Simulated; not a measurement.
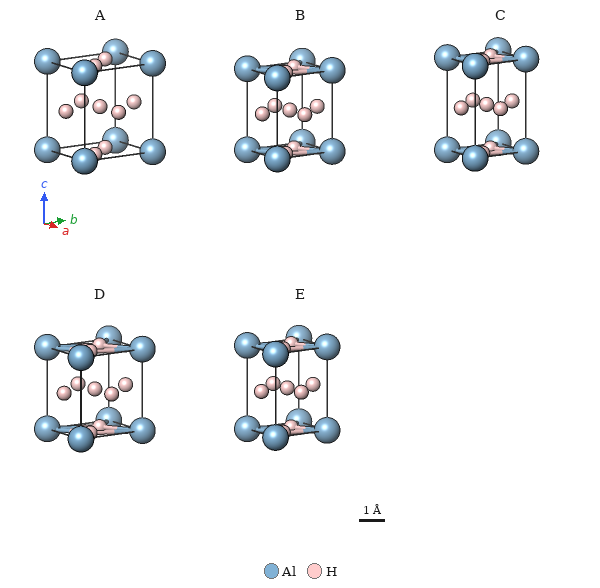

5 geometries from one relaxation of solid AlH$_{5}$ (a generated structure, set up in P6/mmm) (coarse preliminary run), in shuffled order. Style: ball-and-stick. Shown: the cell of the calculation, slightly off an axis.

Level of theory: DFT PBE, scalar-relativistic, plane waves, PAW. (plane-wave cutoff 420 eV; k-point mesh 6 × 6 × 6; occupations gaussian; smearing width 0.1 eV; no spin polarisation; cell and atoms relaxed; force threshold 0.04 eV/Å; at most 70 steps)

> Put them in the order of the run, from the start to the converged end.

A, D, B, E, C. They are steps 0, 2, 4, 5, 10, at +554 meV per atom, +267 meV per atom, +79.0 meV per atom, +25.1 meV per atom relative to the last. After 9 accepted moves (10 points after the start) the energy has fallen by 554 meV per atom. All forces vanish by symmetry, so only the cell relaxes. The pressure goes from −18.65 to −0.06 GPa. At 1 point the geometry stayed and the basis and grid were re-selected for the new cell (energy shift of 1.2 meV per atom at most each time). The atoms keep their places relative to the cell (all moves are under 0.005 Å). Cell: a = b 4.275 → 3.190 Å (−25.4 %), c 3.564 → 3.717 Å (+4.3 %). Volume −41.9 %. Some distances before and after: Al–H 2.468 → 1.842 Å. New near contacts form: Al–H (2.47 → 1.84 Å). The space group stays P6/mmm (No. 191).

The PBE cell relaxation behind this (6 atoms in its input) took 15 s (wall time) on one thread of Intel Xeon at 2.7 GHz, with a peak memory of 0.33 GiB. Command: `dft run input.yaml --threads 1 --pin off --max-ram 2560MiB --backend cpu --events-out ev --progress --plain --runs-dir out`. The host was shared, and the program was a development build.
